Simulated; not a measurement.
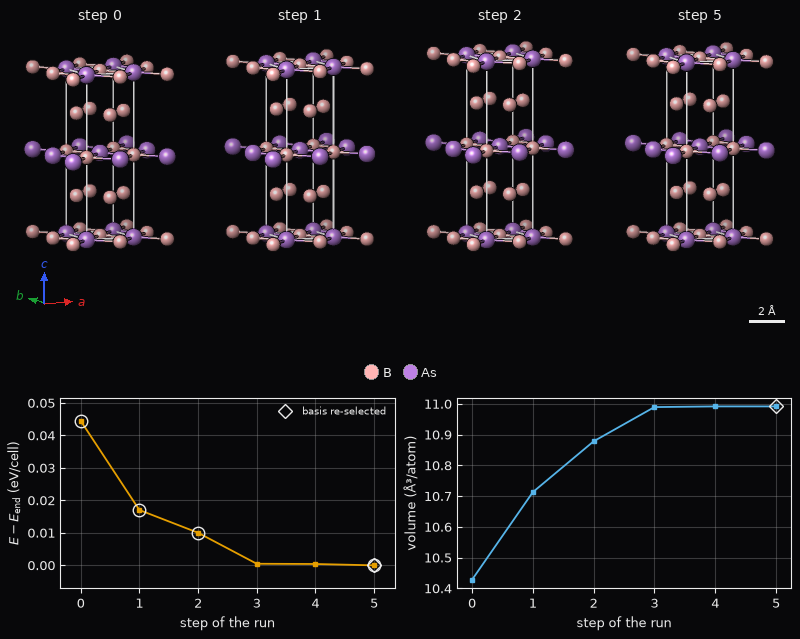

Frames of a relaxation of solid B$_{3}$As (built on the TiAl3 (D0_22)_139 type), marked on the history of the run. A ball-and-stick model of the conventional cell (2 times the calculation's cell), seen slightly off an axis. Lengths and directions refer to the drawn axes.

Case: TiAl3 (D0_22) type (I4/mmm, No. 139).

Level of theory: DFT r2SCAN, scalar-relativistic, plane waves, PAW. Set-up: plane-wave cutoff 500 eV; k-point mesh 22 × 22 × 22; occupations gaussian; smearing width 0.1 eV; no spin polarisation; cell and atoms relaxed; force threshold 0.01 eV/Å; at most 80 steps.

> What happens along the run?

No atom moves by more than 0.005 Å relative to the cell. The drawn cell changes as follows: a = b 2.950 → 2.921 Å (−1.0 %), c 9.584 → 10.308 Å (+7.6 %); the volume changes by +5.4 %. Among the contacts that change: As–B 2.086 → 2.065 Å. The space group stays I4/mmm (No. 139). Over 4 accepted moves (5 points after the start) the energy falls by 44.5 meV per cell of the calculation. All forces vanish by symmetry, so only the cell relaxes. The pressure goes from 0.21 to 0.02 GPa. At 1 point the geometry stayed and the basis and grid were re-selected for the new cell (energy shift of 0.4 meV per cell of the calculation at most each time). Energy changes below include the shifts from bases selected anew. From step 0 to 1: volume +2.7 %, energy −27.5 meV per cell of the calculation. From step 1 to 2: volume +1.5 %, energy −7.0 meV per cell of the calculation. From step 2 to 5: volume +1.0 %, energy −10.0 meV per cell of the calculation.

| step | E − E(0), meV/atom | pressure, GPa | volume, Å³/atom | note |
| --- | --- | --- | --- | --- |
| 0 | 0.00 | 0.21 | 10.428 |  |
| 1 | -6.86 | -0.70 | 10.713 |  |
| 2 | -8.61 | 2.82 | 10.878 |  |
| 3 | -11.00 | -0.19 | 10.990 |  |
| 4 | -11.02 | 0.02 | 10.992 |  |
| 5 | -11.12 | 0.02 | 10.992 | same geometry, new basis |

The r2SCAN cell relaxation behind this (4 atoms in its input) took 7.4 min of wall time on one thread of Arm Neoverse V2, with a peak memory of 0.99 GiB. Launch command: `dft run input.yaml --threads 1 --pin off --max-ram 2560MiB --backend cpu --events-out ev --progress --plain --runs-dir out`. The host was shared with other jobs. The program was a development build.
